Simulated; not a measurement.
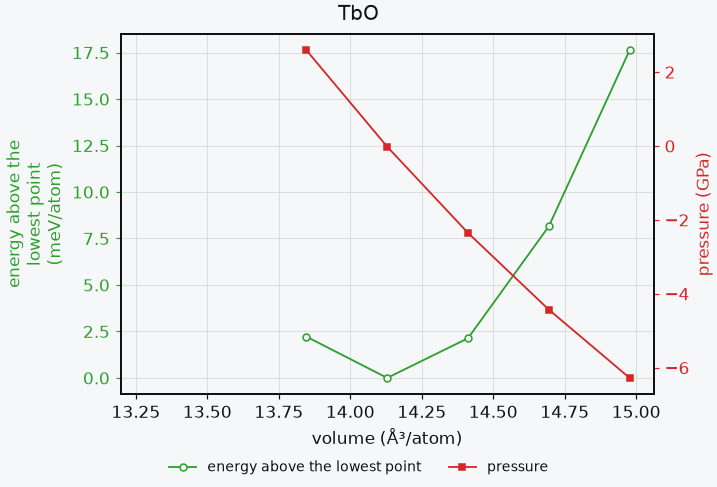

The figure shows the energy above the lowest point and pressure against volume for TbO, space group Fm-3m (No. 225) (one of a set of cubic test structures, which need not be the stable phase).

Computed with a development build: equation of state of a cubic crystal from periodic Kohn-Sham density functional theory without spin, third-order Birch-Murnaghan fit to the free energies; pressure corrected for the finite basis. Level: PBE.

```
                setting                   value
         structure type               rock salt
          atoms in cell                       2
     space group number                     225
       lattice centring  face-centred primitive
                 k mesh                39×39×39
      occupation method             Fermi–Dirac
       occupation width              0.06123 eV
            wave cutoff                  420 eV
               datasets              soft-1 PAW
      density tolerance                1e-07 eV
                  bands                      19
   density cutoff ratio                       4
search for lower states                 default
```

The points at volume 13.28 Å³/atom and 13.56 Å³/atom are left out of the plot. What values does the calculation give there?

```csv
volume (Å³/atom),energy above the lowest point (meV/atom),pressure (GPa)
13.28,21.9,8.8
13.56,9.3,5.5
```

Note: cubic model structure, not the ambient form; open f shell treated without spin.
